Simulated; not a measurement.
## What a change does: single-point calculation on Ta

System: Ta (Fm-3m, 1 atom in the cell).
Method of run A: DFT, BLYP, plane waves (420 eV) with PAW, scalar-relativistic, no spin polarisation.

Text and figures count atoms from 1; the logs count them from 0 in places.

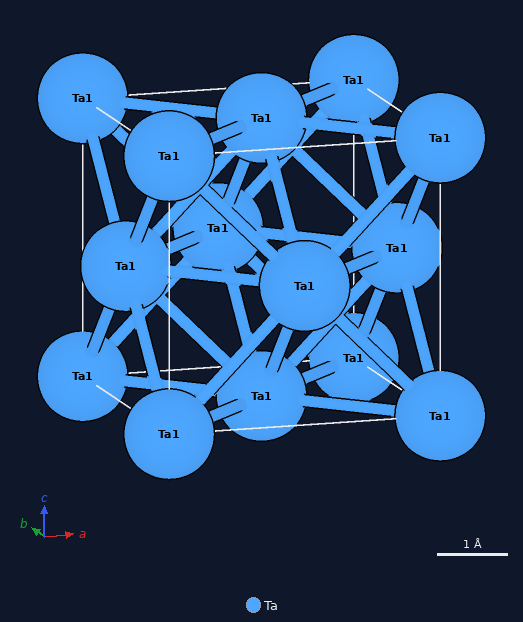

Fig. 1: The structure (ball-and-stick view of the cell 4 times as large as that of the calculation, set on its symmetry axes, seen slightly off an axis; atoms are numbered from 1 in the order of the input). Near neighbours in the crystal (not all of them lie inside the picture): Ta has 12 Ta at 2.89 Å.

### Input file, run A
```yaml
crystal:
  lattice:
    - [0.0, 2.0434984295, 2.0434984295]
    - [2.0434984295, 0.0, 2.0434984295]
    - [2.0434984295, 2.0434984295, 0.0]
  atoms:
    - { symbol: Ta, position: [0.0, 0.0, 0.0] }
hamiltonian:
  xc: blyp
  pseudopotentials:
    kind: paw
    paw:
      Ta: "pseudopotentials/Ta.paw"
basis:
  ecutwfc: 420
  fft_grid_basis: typed
kpoints:
  mp_grid: { grid: [14, 14, 14], shift: [0, 0, 0] }
magnetization:
  spin_polarized: false
scf:
  occupations: { method: fermi_dirac, width: 0.1 }
  lower_state_search: "off"
output:
  stress: true
```

Hardware: 2 threads of Intel Xeon @ 2.50GHz (Skylake/Cascade Lake), 192 GiB of memory available, shared host.

### Output, shortened to warnings, some set-up lines, iterations and results (run A)
```
Basis set: ecut = 420 eV, 331 PW (Γ), exchange–correlation on 40×40×40 points (8 copies of the dense FFT grid, shifted against one another)
Symmetry: 48 space group operations
k-points: 104 of 2744
Initial density: superposition of atomic densities (neutral atoms: chi_scale 0, normalization atom), corrected by the library's trained network
[...]
SCF iter   1: F=—  HF=-9955.708602 eV  |F-HF|=—  |Δ(HF+E_count)|=         —  Δρ=8.60e-3  dr2=1.32e-2  ethr=1.77e-3  ⟨swp⟩=5.2  Hψ=6415  notcnv=0
SCF iter   2: F=—  HF=-9955.704661 eV  |F-HF|=—  |Δ(HF+E_count)|=   3.94e-3  Δρ=3.00e-3  dr2=1.03e-3  ethr=1.01e-4  ⟨swp⟩=1.4  Hψ=2116  notcnv=0
SCF iter   3: F=—  HF=-9955.704818 eV  |F-HF|=—  |Δ(HF+E_count)|=   1.56e-4  Δρ=8.19e-4  dr2=4.69e-5  ethr=7.90e-6  ⟨swp⟩=2.2  Hψ=1435  notcnv=0
SCF iter   4: F=—  HF=-9955.704869 eV  |F-HF|=—  |Δ(HF+E_count)|=   5.17e-5  Δρ=6.44e-5  dr2=2.13e-7  ethr=3.60e-7  ⟨swp⟩=2.0  Hψ=1424  notcnv=0
SCF iter   5: F=-9955.704870 eV  HF=-9955.704870 eV  |F-HF|=2.39e-9  |Δ(HF+E_count)|=   6.15e-7  Δρ=7.52e-6  dr2=4.96e-9  ethr=1.64e-9  ⟨swp⟩=2.4  Hψ=1703  notcnv=0
SCF iter   6: F=-9955.704870 eV  HF=-9955.704870 eV  |F-HF|=1.46e-11  |Δ(HF+E_count)|=   3.39e-9  Δρ=8.44e-7  dr2=3.51e-11  ethr=3.82e-11  ⟨swp⟩=1.8  Hψ=3523  notcnv=0
SCF 1 converged in 6 iterations: F = -9955.704870 eV  dr2 = 3.51e-11
SCF converged after 6 iterations
Free energy (F): -9955.704870 eV
Harris-Foulkes:  -9955.704870 eV  (|F-HF|=1.46e-11)
Internal energy: -9955.666290 eV  (E = F + TS)
E sigma→0 (E₀):  -9955.685580 eV
Entropy (-TS):   -0.038581 eV (-38.581 meV/atom)
Fermi energy:    20.774632 eV
--- Per-component energies (eV) ---
  E_band       = -81.021449
  E_kinetic    = 369.433503
  E_local      = -518.585686  (includes V_loc(G=0)·N_el)
  E_nonlocal   = 15.315293
  E_hartree    = 183.348489
  E_xc         = -215.868879
  E_vxc        = -201.013948  (∫ρ·V_xc dr)
  E_paw        = -8424.550677  (= ΣΔE_a)
  E_vpaw       = -112.867672  (= ΣTr[D̂ρ^β])
  E_aug_tail   = 0.000152  (compensation charges beyond the density's cutoff)
  E_ewald      = -1364.993176
  E_core_change = 0.234691  (= ΣΔE_core)
  E_smearing   = -0.038581  (= −TS)
  E_closure    = 0.000000  (closes the sum)
  Σ components = -9955.704870   (vs F -9955.704870, Δ=0.00e0)
--- Stress (GPa, compression-positive) ---
       28.855882      -0.000000      -0.000000
       -0.000000      28.855882      -0.000000
        0.000000      -0.000000      28.855882
  P = ⅓ Tr σ = 28.8559 GPa (288.559 kbar)
```

The input of run B differs as follows (lines with − go, lines with + come):
```diff
-    - [0.0, 2.0434984295, 2.0434984295]
-    - [2.0434984295, 0.0, 2.0434984295]
-    - [2.0434984295, 2.0434984295, 0.0]
+    - [0.0, 2.2145530675, 2.2145530675]
+    - [2.2145530675, 0.0, 2.2145530675]
+    - [2.2145530675, 2.2145530675, 0.0]
```

What does this change do to the results?

With the same functional and potentials, run B lies 64.2 meV per atom lower. The pressure goes from 28.86 to −15.93 GPa. The volume per atom goes from 17.07 to 21.72 Å³. The number of SCF iterations is the same. The plane waves at Γ go from 331 to 411.

### Output, shortened to warnings, some set-up lines, iterations and results (run B)
```
Basis set: ecut = 420 eV, 411 PW (Γ), exchange–correlation on 48×48×48 points (8 copies of the dense FFT grid, shifted against one another)
Symmetry: 48 space group operations
k-points: 104 of 2744
Initial density: superposition of atomic densities (neutral atoms: chi_scale 0, normalization atom), corrected by the library's trained network
[...]
SCF iter   1: F=—  HF=-9955.769274 eV  |F-HF|=—  |Δ(HF+E_count)|=         —  Δρ=6.02e-3  dr2=8.57e-3  ethr=1.77e-3  ⟨swp⟩=5.1  Hψ=6458  notcnv=0
SCF iter   2: F=—  HF=-9955.768863 eV  |F-HF|=—  |Δ(HF+E_count)|=   4.12e-4  Δρ=3.54e-3  dr2=2.90e-3  ethr=6.59e-5  ⟨swp⟩=1.1  Hψ=1993  notcnv=0
SCF iter   3: F=—  HF=-9955.769064 eV  |F-HF|=—  |Δ(HF+E_count)|=   2.01e-4  Δρ=5.47e-4  dr2=6.21e-5  ethr=2.23e-5  ⟨swp⟩=2.2  Hψ=1469  notcnv=0
SCF iter   4: F=—  HF=-9955.769049 eV  |F-HF|=—  |Δ(HF+E_count)|=   1.50e-5  Δρ=5.64e-5  dr2=2.24e-7  ethr=4.78e-7  ⟨swp⟩=2.0  Hψ=1409  notcnv=0
SCF iter   5: F=-9955.769049 eV  HF=-9955.769049 eV  |F-HF|=2.47e-8  |Δ(HF+E_count)|=   4.58e-7  Δρ=1.37e-5  dr2=1.67e-8  ethr=1.72e-9  ⟨swp⟩=2.5  Hψ=1834  notcnv=0
SCF iter   6: F=-9955.769049 eV  HF=-9955.769049 eV  |F-HF|=8.00e-10  |Δ(HF+E_count)|=   3.07e-8  Δρ=2.63e-6  dr2=8.96e-10  ethr=1.28e-10  ⟨swp⟩=1.9  Hψ=3805  notcnv=0
SCF 1 converged in 6 iterations: F = -9955.769049 eV  dr2 = 8.96e-10
SCF converged after 6 iterations
Free energy (F): -9955.769049 eV
Harris-Foulkes:  -9955.769049 eV  (|F-HF|=8.00e-10)
Internal energy: -9955.719401 eV  (E = F + TS)
E sigma→0 (E₀):  -9955.744225 eV
Entropy (-TS):   -0.049648 eV (-49.648 meV/atom)
Fermi energy:    15.808256 eV
--- Per-component energies (eV) ---
  E_band       = -146.918115
  E_kinetic    = 360.781556
  E_local      = -655.698598  (includes V_loc(G=0)·N_el)
  E_nonlocal   = 12.888117
  E_hartree    = 221.662571
  E_xc         = -212.934633
  E_vxc        = -197.119806  (∫ρ·V_xc dr)
  E_paw        = -8423.093723  (= ΣΔE_a)
  E_vpaw       = -111.095354  (= ΣTr[D̂ρ^β])
  E_aug_tail   = 0.000143  (compensation charges beyond the density's cutoff)
  E_ewald      = -1259.559526
  E_core_change = 0.234691  (= ΣΔE_core)
  E_smearing   = -0.049648  (= −TS)
  E_closure    = 0.000000  (closes the sum)
  Σ components = -9955.769049   (vs F -9955.769049, Δ=0.00e0)
--- Stress (GPa, compression-positive) ---
      -15.928213       0.000000       0.000000
        0.000000     -15.928213       0.000000
        0.000000       0.000000     -15.928213
  P = ⅓ Tr σ = -15.9282 GPa (-159.282 kbar)
```

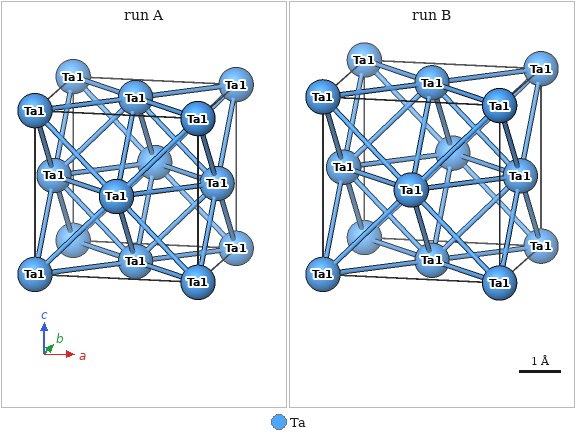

Fig. 2: The two input geometries at one scale (ball-and-stick view of the cell 4 times as large as that of the calculation, set on its symmetry axes, seen slightly off an axis). No atom moves by more than 0.005 Å relative to the cell. Cell: a = b = c 4.087 → 4.429 Å (+8.4 %). Volume +27.3 %. Among the contacts that change: Ta1–Ta1 2.890 → 3.132 Å.

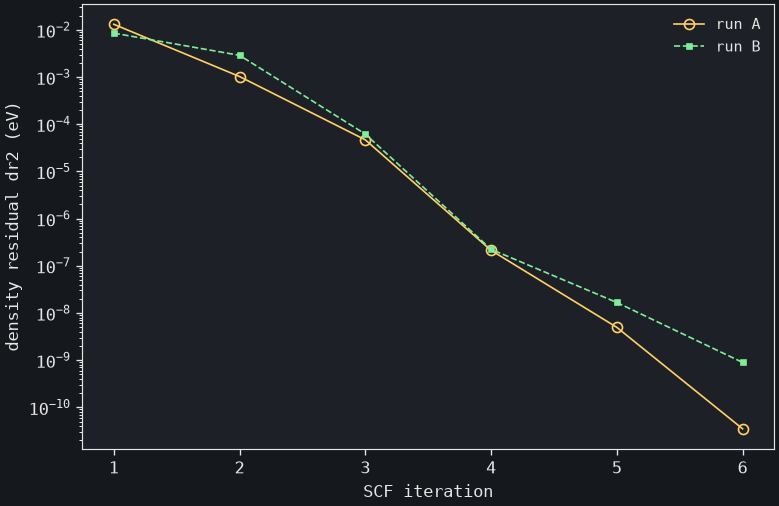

Fig. 3: Convergence of the two runs: density residual dr2 against the SCF iteration. Run A takes 6 iterations in all, and run B takes 6.

### The two runs side by side

```csv
quantity,run A,run B
outcome,converged,converged
free energy per atom (eV),−9955.7049,−9955.7690
"energy per atom, smearing taken to zero (eV)",−9955.6856,−9955.7442
pressure (GPa),28.86,−15.93
volume per atom (Å³),17.07,21.72
SCF iterations,6,6
irreducible k-points,104,104
plane waves at Γ,331,411
wall time (shared host),0.97 s,1.2 s
```

For both runs: Spin–orbit coupling is left out, which matters for Ta. For run A: The cell is under a pressure of 29 GPa at this level, so it is not at its volume of zero pressure. For run B: The cell is under a tension of 15.9 GPa at this level, so it is not at its volume of zero pressure.
